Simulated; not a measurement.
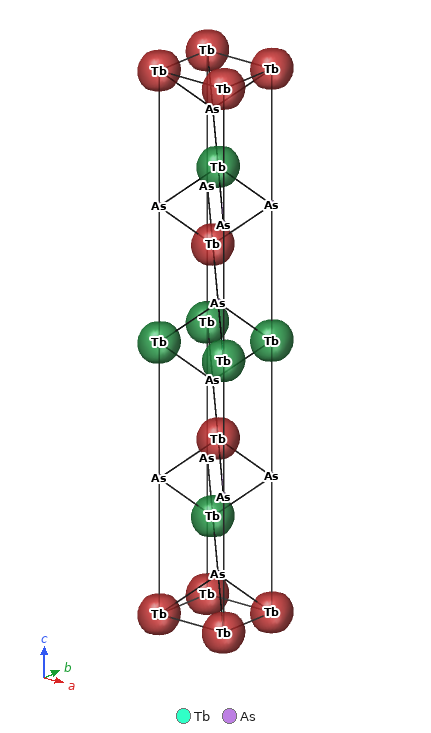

Figure. TbAs. Isosurfaces of the spin density at +0.4 (green) and −0.4 e/Å³ (red), seen slightly off an axis. Sticks mark near contacts.

Space group Fm-3m; started from the rocksalt prototype; computed pressure about −2 GPa in this cell; the SCF solution may not be the lowest one; Hubbard U of 7 eV on Tb f only; spin-polarised.

All numbers below come from DFT PBEsol+U, scalar-relativistic, plane waves, PAW.

In a PAW calculation such maps are meaningful between the atoms, not at the nuclei.

Question: Describe the spin distribution.

Answer: The spin density sits on Tb: +6.0 μB (×3) and −6.0 μB (×3) in one cell of 12 atoms: antiferromagnetic in this solution, which needn't be the ground state, with some nearest magnetic neighbours parallel and some opposed. The cell of the calculation (4 atoms) carries 0.0 μB of net spin moment.

The PBEsol+U single point behind this (4 atoms in its input) took 11 s on 4 threads of Arm Neoverse V1, with a peak memory of 0.73 GiB. The host was shared, and the program was a development build.
